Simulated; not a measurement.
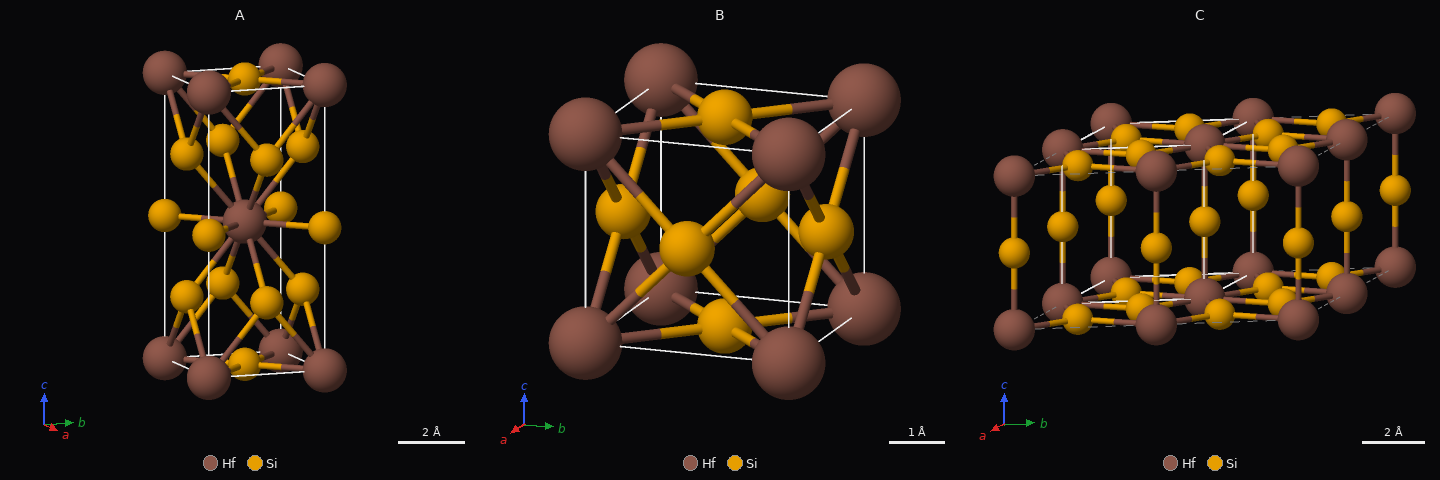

Three structures of HfSi3, each relaxed to rest (conventional cells in solid outline, small ones repeated, each panel with its own scale). Method: DFT PBE, scalar-relativistic, plane waves, PAW, without spin polarisation.

### Give the type and space group of each panel.

A: 8 atoms a cell on a body-centred tetragonal lattice, I4/mmm; B: Cu₃Au (L1₂) type, Pm-3m; C: 4 atoms a cell on a primitive hexagonal lattice, P6/mmm.

### Which of these is lowest in energy, and how far above it do the others lie?

A, then B (+67 meV/atom) and C (+847 meV/atom), energies at zero smearing.

### Collect the results in a table.

| panel | structure | E − E(lowest) (meV/atom) | volume (Å³/atom) | gap (eV) |
| --- | --- | --- | --- | --- |
| A | I4/mmm | 0 | 15.8 | metal |
| B | Pm-3m | 67 | 15.7 | metal |
| C | P6/mmm | 847 | 24.5 | metal |

Some of these may be structure types tried for this composition rather than known phases, and the most stable form need not be among them. Gaps are taken on the k-mesh, the band path or extra points of each run.

Time and hardware: 3 timed runs behind this (PBE cell relaxation; inputs of 4 atoms) needed 62 s to 1.8 min of wall time each, on one thread of Arm Neoverse V1 or Intel Xeon 6975P-C (Granite Rapids). The hosts were shared with other jobs. The program was a development build.
